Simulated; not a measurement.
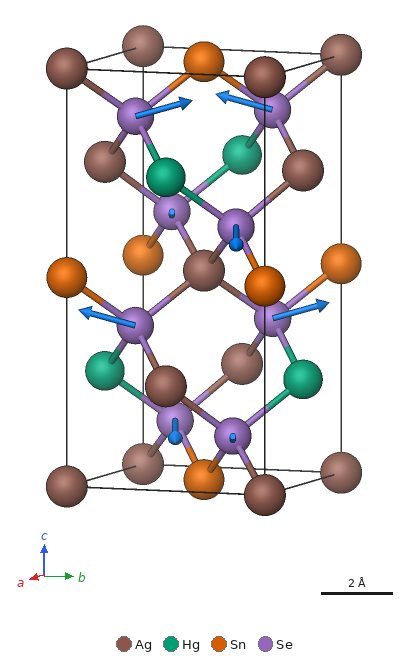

This is a relaxation of a crystal of Ag2SnHgSe4 (built on the kesterite type). The starting structure is drawn; blue arrows show the displacements (the part carried along by the change of the cell is left out), magnified 50 times.

Style: ball-and-stick. Shown: the conventional cell (2 times the calculation's cell), slightly off an axis. Lengths and directions refer to the drawn axes.

These are results of an electronic-structure code, DFT, r2SCAN+rVV10, plane waves, PAW, not measurements. (plane-wave cutoff 500 eV; k-point mesh 6 × 6 × 6; occupations fermi dirac; smearing width 0.03 eV; no spin polarisation; cell and atoms relaxed; force threshold 0.01 eV/Å; at most 120 steps)

What happened in the run?

Answer. After 4 accepted moves (5 points after the start) the energy has fallen by 2.8 meV per atom. The largest force component goes from 0.21 to 0.0019 eV/Å. The pressure goes from 0.48 to −0.02 GPa. At 1 point the geometry stayed and the basis and grid were re-selected for the new cell (energy shift of 0.1 meV per atom at most each time). The largest moves relative to the cell, 0.034 Å, are those of Se atoms. Ag and Hg and Sn stay in place. Cell: a = b 6.045 → 6.097 Å (+0.9 %), c 11.981 → 11.930 Å (−0.4 %). Volume +1.3 %. Among the contacts that change: Ag–Se 2.612 → 2.644 Å, Ag–Se 2.592 → 2.619 Å, Se–Sn 2.578 → 2.559 Å, Hg–Se 2.658 → 2.665 Å. The space group stays I-4 (No. 82). The run took 2.8 min on 4 threads of Arm Neoverse V2 (shared host), peak memory 1.9 GiB.
